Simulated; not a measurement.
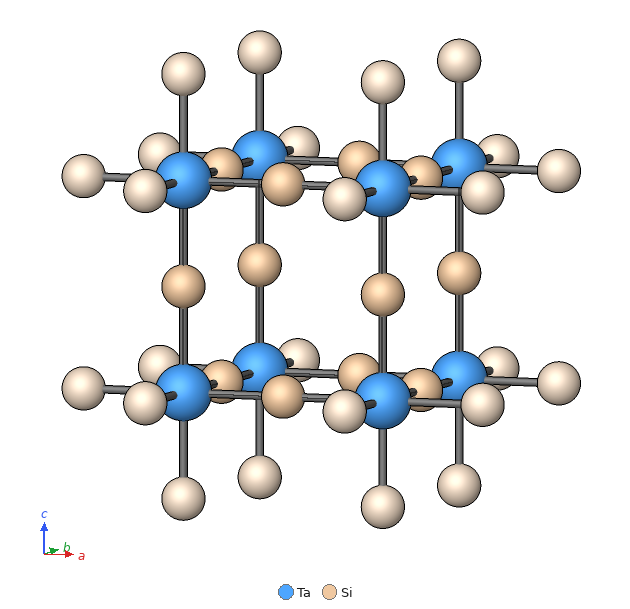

An orthographic ball-and-stick view of the structure, slightly off an axis. Atoms at the boundary of the conventional unit cell (the box) are drawn once for each face, edge or corner they touch. Every bond is drawn to its end, so some atoms lie outside the box, in fainter colours. Cell: a = 4.91 Å, b = 4.91 Å, c = 4.91 Å, α = 90.00°, β = 90.00°, γ = 90.00°.

Origin of the cell: a random cell made by a generator, so it need not be a real form of the compound. Earlier steps of the study may have refined or changed the cell and positions. A calculation with the program used it as input.

> Describe the arrangement of the atoms.

Formula: TaSi3. The symmetry is that of Pm-3m (No. 221), on a primitive cubic lattice. This arrangement goes by the name ReO₃ type. One cell contains 1 Ta, 3 Si, 4 atoms in all. Ta is linked to six Si in an octahedral arrangement at about 2.5 Å. Si is linked to two Ta in a linear arrangement at about 2.5 Å. The bonds build a three-dimensional framework.

Method used: unnamed code, DFT PBE, scalar-relativistic, plane waves, PAW. It ran with a basis cut at 420 eV, k-grid 10×10×10, Gaussian smearing of 0.1 eV, no spin polarisation.

> Is it conducting or gapped at this level?

No gap: in this calculation bands cross the Fermi level.

> What net charge does each kind of atom have (Bader)?

Ta +0.50 e; Si -0.17 e.

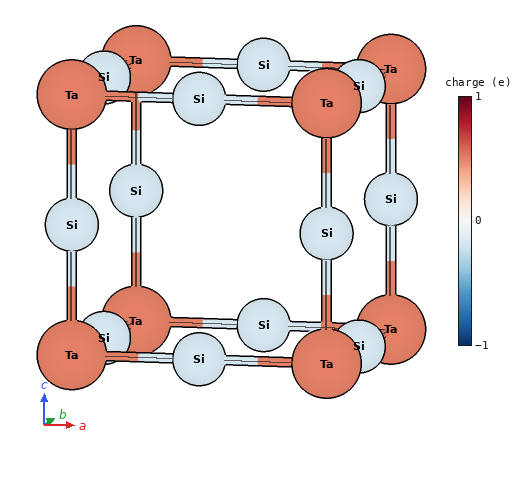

The atoms coloured by those charges. The run's cell of 4 atoms is drawn.

> Is this an equilibrium geometry for the method given?

Yes. All forces vanish to within 0.01 eV/Å. The pressure is 0.0 GPa, close to zero.

Run time: the PBE single point behind this (4 atoms in its input) needed 49 s on one thread of Intel Xeon 6975P-C (Granite Rapids), with a peak memory of 0.48 GiB. Launch command: `dft run input.yaml --threads 1 --pin off --max-ram 2560MiB --backend cpu --events-out ev --progress --plain --runs-dir out`. The host was shared with other jobs. The program was a development build.
